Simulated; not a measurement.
**Run report: In₃AsN₂, geometry relaxation (part 2 of 2)**

Continued. System: In₃AsN₂ (I-4m2, 6 atoms in the cell). Method: DFT, r2SCAN, plane waves, PAW, no spin polarisation; cutoff 500 eV, 8×8×8 k-mesh, Fermi–Dirac smearing of 0.02 eV. The structure was built on a prototype by a generator; it need not be a known phase. The geometry comes from this level: PBE.

Geometry of the input (Å; fractional positions):
```
-1.9158  1.9158  8.1245
1.9158  -1.9158  8.1245
1.9158  1.9158  -8.1245
N  0.1801  0.1801  0.0000
In 0.7500  0.2500  0.5000
N  0.8199  0.8199  0.0000
In 0.3921  0.8921  0.5000
As 0.5000  0.5000  0.0000
In 0.1079  0.6079  0.5000
```

Output, continued
```
relax step   5: F+E_penalty+E_count = -22469.76373663 eV  Δ(F+E_penalty+E_count) = -9.297e-5 eV  max|allowed force component| = 1.940e-3 eV/Å  Δτ_max = 0.0015 Å  P = -0.004 GPa  Ω = 115.280 Å³  energy of the carried Pulay correction = +7.486e-4 eV  (6 SCF iters, dr2 threshold 1.88e-8 eV, accepted)
Initial wavefunctions: pseudopotential atomic-orbital guess (no wavefunctions were taken with the density)
iter 1 solved again at ethr=2.43e-8 eV; its pass at ethr=3.10e-3 eV (dr2=1.55e-5 eV) is discarded
SCF iter   1: F=—  HF=-22469.763080 eV  |F-HF|=—  |Δ(HF+E_count)|=         —  Δρ=4.57e-5  dr2=2.47e-7  dr2_τ=1.08e-6  ethr=2.43e-8  ⟨swp⟩=3.2  Hψ=16176  notcnv=0
preconditioner: auto → LDOS  [insulator: Δε(μ)=0.081 eV  Ē_g=15.116 eV  σ=0.020 eV  W_gap=0.56  n_scr=34 (ndim 8)  ℏωp=25.4 eV  f_vac=0.020  D(μ)=1.54/eV (n_scr^D=2)  ε∞_Penn≈3.8  β→1.0]
SCF iter   2: F=—  HF=-22469.763077 eV  |F-HF|=—  |Δ(HF+E_count)|=   2.40e-6  Δρ=5.75e-6  dr2=2.46e-8  dr2_τ=1.17e-9  ethr=3.86e-10  ⟨swp⟩=2.0  Hψ=4192  notcnv=0
SCF iter   3: F=—  HF=-22469.763077 eV  |F-HF|=—  |Δ(HF+E_count)|=   8.41e-9  Δρ=2.78e-6  dr2=9.11e-9  dr2_τ=3.24e-10  ethr=3.84e-11  ⟨swp⟩=2.0  Hψ=4192  notcnv=0
SCF iter   4: F=—  HF=-22469.763077 eV  |F-HF|=—  |Δ(HF+E_count)|=   4.03e-9  Δρ=9.64e-7  dr2=8.44e-10  dr2_τ=3.21e-11  ethr=1.42e-11  ⟨swp⟩=2.0  Hψ=3993  notcnv=0
SCF iter   5: F=—  HF=-22469.763077 eV  |F-HF|=—  |Δ(HF+E_count)|=  3.57e-10  Δρ=3.00e-7  dr2=1.42e-10  dr2_τ=1.40e-11  ethr=1.32e-12  ⟨swp⟩=2.0  Hψ=4189  notcnv=0
SCF iter   6: F=-22469.763077 eV  HF=-22469.763077 eV  |F-HF|=7.28e-12  |Δ(HF+E_count)|=  2.91e-11  Δρ=6.29e-8  dr2=6.61e-12  dr2_τ=3.17e-13  ethr=1.00e-12  ⟨swp⟩=5.0  Hψ=7413  notcnv=0
SCF 6 converged in 6 iterations: F = -22469.763077 eV  dr2 = 6.61e-12
relax step   6: F+E_penalty+E_count = -22469.76307724 eV  Δ(F+E_penalty+E_count) = +6.594e-4 eV  max|allowed force component| = 1.972e-3 eV/Å  Δτ_max = 0.0000 Å  P = -0.008 GPa  Ω = 115.280 Å³  stress off target by 1.34e-2 GPa  SCF on the basis re-selected at this cell (its energy is not comparable with the rows above)  (6 SCF iters)
```

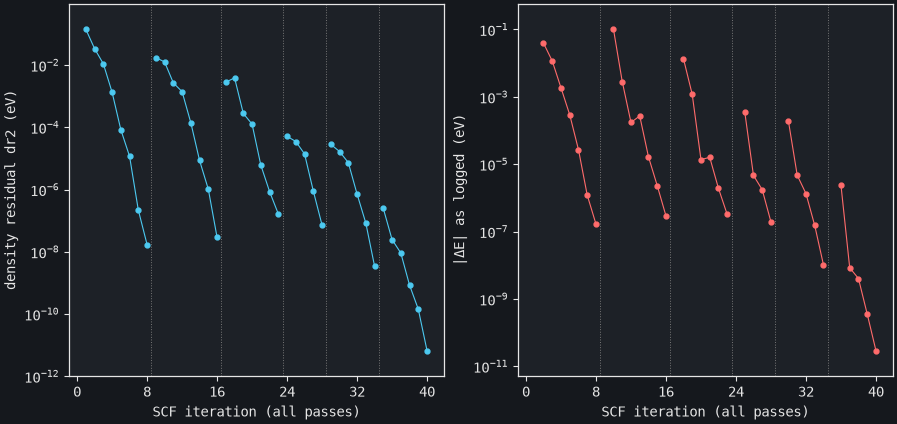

Figure 1. Convergence of the self-consistent field: density residual dr2 and size of the energy change against the SCF iteration. The dotted lines part the SCF passes of the relaxation: geometry steps, rejected trials and re-solves on a re-selected basis. The 6 passes take 5 to 8 iterations each, 40 in all.

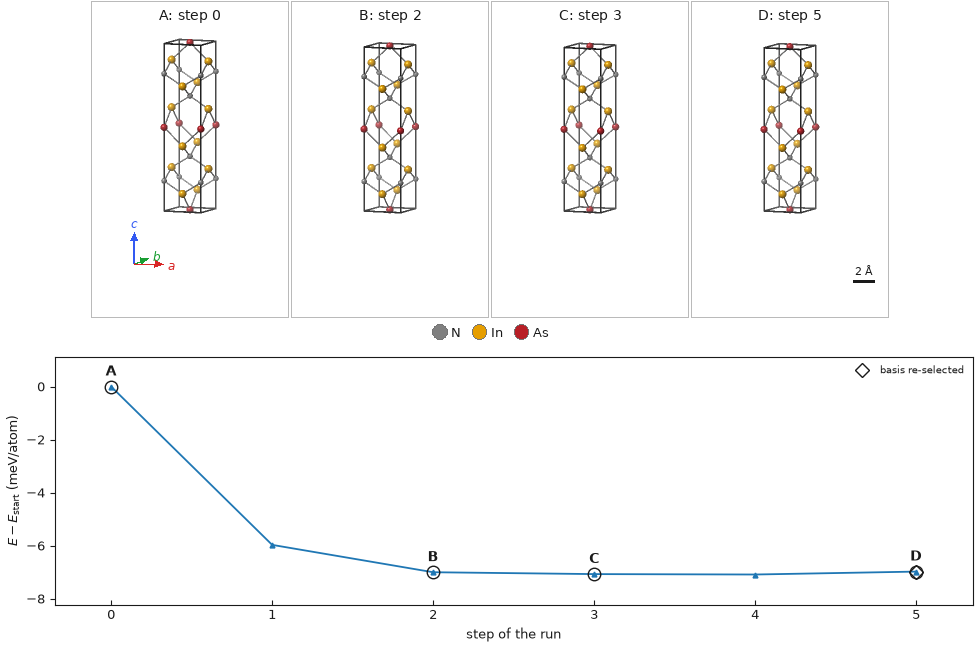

Figure 2. Frames of the relaxation (ball-and-stick view of the cell 2 times as large as that of the calculation, set on its symmetry axes, seen slightly off an axis) above the curves, on which the letters mark them (the first geometry is step 0 here and step 1 in the log).

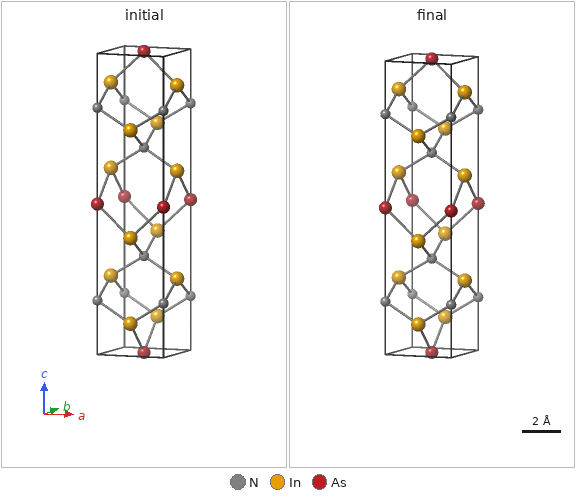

Figure 3. Before (left) and after (right) the relaxation, at one scale (ball-and-stick view of the cell 2 times as large as that of the calculation, set on its symmetry axes, seen slightly off an axis). The largest moves relative to the cell, 0.007 Å, are those of N1 and N3. Largest moves by element: N 0.007 Å, In 0.003 Å. As stays in place. The volume changes by −3.4 %, with a = b 3.832 → 3.816 Å (−0.4 %), c 16.249 → 15.837 Å (−2.5 %). Among the contacts that change: As5–In6 2.597 → 2.563 Å, In2–N3 2.227 → 2.202 Å, N1–In6 2.246 → 2.227 Å. The space group stays I-4m2 (No. 119). The energy falls by 7.1 meV per atom in 4 geometry steps. Largest force component: 0.026 eV/Å at the start, 0.002 eV/Å at the end. The pressure goes from −3.08 to −0.01 GPa. A last SCF at the same geometry on a re-selected plane-wave basis shifts the energy by +0.1 meV per atom. (Atoms are counted from 1 in the order of the input.)

```
basis re-selected at this cell: Δ(F+E_penalty+E_count) = +6.594e-4 eV, ΔP = -0.004 GPa vs the last step (what re-selecting the basis moved, of the pressure what is left beyond the Pulay correction that the steps carried, after the strain that the cell walked since its last selection, with what the two solves' SCF thresholds leave and, on support functions, any second-order correction that the steps lacked; it is no measure of the basis error at this ecutwfc). This SCF's stress stands 1.34e-2 GPa from its target on what of the cell is left free (relax.cell.stress_tol is 5.00e-2 GPa) and its largest allowed force component is 1.97e-3 eV/Å (relax.f_tol is 5.00e-3 eV/Å): within both
SCF converged after 6 iterations
Free energy (F): -22469.763077 eV
Harris-Foulkes:  -22469.763077 eV  (|F-HF|=7.28e-12)
Internal energy: -22469.761090 eV  (E = F + TS)
E sigma→0 (E₀):  -22469.762083 eV
Entropy (-TS):   -0.001988 eV (-0.331 meV/atom)
Fermi energy:    9.478227 eV
--- Per-component energies (eV) ---
  E_band       = -344.725113
  E_kinetic    = 1091.368133
  E_local      = -5680.813293  (includes V_loc(G=0)·N_el)
  E_nonlocal   = 527.956711
  E_hartree    = 2508.514467
  E_xc         = -793.265998
  E_vxc        = -569.073909  (∫ρ·V_xc dr)
  E_paw        = -14664.907739  (= ΣΔE_a)
  E_vpaw       = -766.978672  (= ΣTr[D̂ρ^β])
  E_aug_tail   = 0.000049  (compensation charges beyond the density's cutoff)
  E_vtau       = 35.787006  (kinetic-family band-sum trace: ∫τ·v_τ [+ j·A + Jᵃ·Aᵃ] dr)
  E_ewald      = -5459.993521
  E_core_change = 1.380101  (= ΣΔE_core)
  E_smearing   = -0.001988  (= −TS)
  E_closure    = 0.000000  (closes the sum)
  Σ components = -22469.763077   (vs F -22469.763077, Δ=0.00e0)
--- Forces (eV/Å), atoms counted from 1 ---
  atom   1  N     -0.00000000    -0.00000000     0.00033665
  atom   2  In     0.00000000    -0.00000000    -0.00000000
  atom   3  N      0.00000000     0.00000000    -0.00033665
  atom   4  In     0.00000000     0.00000000    -0.00197207
  atom   5  As    -0.00000000     0.00000000     0.00000000
  atom   6  In     0.00000000     0.00000000     0.00197207
  max |Σ_I F_I| component: 4.16e-17 eV/Å
--- Stress (GPa, compression-positive) ---
       -0.004963       0.000000      -0.000000
        0.000000      -0.004963       0.000000
        0.000000       0.000000      -0.013439
  P = ⅓ Tr σ = -0.0078 GPa (-0.078 kbar)
--- Relaxed structure (5 steps of the walk, 5 accepted, 1 SCFs on fresh bases) ---
  F+E_penalty+E_count = -22469.76307724 eV   max|allowed force component| = 1.972e-3 eV/Å   (the final SCF, on the basis selected at the relaxed cell)
  cell:  # Å, volume = 115.2801 Å³
    - [-1.907795537869327, 1.907795537869327, 7.918277401019584]
    - [1.907795537869327, -1.907795537869327, 7.918277401019584]
    - [1.907795537869327, 1.907795537869327, -7.918277401019584]
  atoms:
    - { symbol: N, position: [0.18054571208747353, 0.18054571208747353, 1.5013427883412711e-33] }
    - { symbol: In, position: [0.7500000000000001, 0.25, 0.5000000000000001] }
    - { symbol: N, position: [0.8194542879125264, 0.8194542879125264, 1.6511994647728388e-33] }
    - { symbol: In, position: [0.3919399868535518, 0.8919399868535518, 0.5000000000000001] }
    - { symbol: As, position: [0.5, 0.5, 1.4373542855913815e-34] }
    - { symbol: In, position: [0.10806001314644832, 0.6080600131464484, 0.5000000000000001] }
```

Trajectory as extended XYZ (Å, eV, eV/Å), 6 frames, from step=1 to step=6
```
6
Lattice="-1.9158 1.9158 8.1245 1.9158 -1.9158 8.1245 1.9158 1.9158 -8.1245" Properties=species:S:1:pos:R:3:forces:R:3 step=1 energy=-22469.72122 pressure_GPa=-3.08
N     0.0000    0.0000    2.9260    0.0000   0.0000   0.0220
In    0.0000    1.9158    4.0622    0.0000   0.0000   0.0000
N     0.0000    0.0000   13.3229    0.0000   0.0000  -0.0220
In    1.9158    0.0000    6.3712    0.0000   0.0000   0.0256
As    0.0000    0.0000    8.1245    0.0000   0.0000   0.0000
In    1.9158    0.0000    1.7532    0.0000   0.0000  -0.0256
6
Lattice="-1.8930 1.8930 7.9552 1.8930 -1.8930 7.9552 1.8930 1.8930 -7.9552" Properties=species:S:1:pos:R:3:forces:R:3 step=2 energy=-22469.75703 pressure_GPa=1.20
N     0.0000    0.0000    2.8617    0.0000   0.0000   0.0302
In    0.0000    1.8930    3.9776    0.0000   0.0000   0.0000
N     0.0000    0.0000   13.0487    0.0000   0.0000  -0.0302
In    1.8930    0.0000    6.2474    0.0000   0.0000  -0.0793
As    0.0000    0.0000    7.9552    0.0000   0.0000   0.0000
In    1.8930    0.0000    1.7079    0.0000   0.0000   0.0793
6
Lattice="-1.9038 1.9038 7.9566 1.9038 -1.9038 7.9566 1.9038 1.9038 -7.9566" Properties=species:S:1:pos:R:3:forces:R:3 step=3 energy=-22469.76322 pressure_GPa=-0.03
N     0.0000    0.0000    2.8700    0.0000   0.0000   0.0224
In    0.0000    1.9038    3.9783    0.0000   0.0000   0.0000
N     0.0000    0.0000   13.0431    0.0000   0.0000  -0.0224
In    1.9038    0.0000    6.2365    0.0000   0.0000   0.0371
As    0.0000    0.0000    7.9566    0.0000   0.0000   0.0000
In    1.9038    0.0000    1.7201    0.0000   0.0000  -0.0371
6
Lattice="-1.9061 1.9061 7.9346 1.9061 -1.9061 7.9346 1.9061 1.9061 -7.9346" Properties=species:S:1:pos:R:3:forces:R:3 step=4 energy=-22469.76364 pressure_GPa=-0.02
N     0.0000    0.0000    2.8636    0.0000   0.0000   0.0092
In    0.0000    1.9061    3.9673    0.0000   0.0000   0.0000
N     0.0000    0.0000   13.0056    0.0000   0.0000  -0.0092
In    1.9061    0.0000    6.2201    0.0000   0.0000   0.0095
As    0.0000    0.0000    7.9346    0.0000   0.0000   0.0000
In    1.9061    0.0000    1.7146    0.0000   0.0000  -0.0095
6
Lattice="-1.9078 1.9078 7.9183 1.9078 -1.9078 7.9183 1.9078 1.9078 -7.9183" Properties=species:S:1:pos:R:3:forces:R:3 step=5 energy=-22469.76374 pressure_GPa=-0.00
N     0.0000    0.0000    2.8592    0.0000   0.0000   0.0004
In    0.0000    1.9078    3.9591    0.0000   0.0000   0.0000
N     0.0000    0.0000   12.9773    0.0000   0.0000  -0.0004
In    1.9078    0.0000    6.2070    0.0000   0.0000  -0.0019
As    0.0000    0.0000    7.9183    0.0000   0.0000   0.0000
In    1.9078    0.0000    1.7113    0.0000   0.0000   0.0019
6
Lattice="-1.9078 1.9078 7.9183 1.9078 -1.9078 7.9183 1.9078 1.9078 -7.9183" Properties=species:S:1:pos:R:3:forces:R:3 step=6 energy=-22469.76308 pressure_GPa=-0.01
N     0.0000    0.0000    2.8592    0.0000   0.0000   0.0003
In    0.0000    1.9078    3.9591    0.0000   0.0000   0.0000
N     0.0000    0.0000   12.9773    0.0000   0.0000  -0.0003
In    1.9078    0.0000    6.2070    0.0000   0.0000  -0.0020
As    0.0000    0.0000    7.9183    0.0000   0.0000   0.0000
In    1.9078    0.0000    1.7113    0.0000   0.0000   0.0020
```

Results in brief

```tsv
quantity	value
outcome	converged
space group (tolerance 0.01 Å)	I-4m2 (119)
electrons treated	64
free energy	−22469.7631 eV
Fermi energy	9.478 eV
pressure	−0.01 GPa
final volume	115.28 Å³
largest force (length of the vector) at the end	0.002 eV/Å
final cell	a = 8.365 Å, b = 8.365 Å, c = 8.365 Å, α = 153.63°, β = 153.63°, γ = 37.63°
hardware	2 threads of AMD EPYC (Zen 3), 1656 GiB of memory available, shared host
wall time	1.8 min (CPU time 3.5 min)
peak memory	0.86 GiB
```
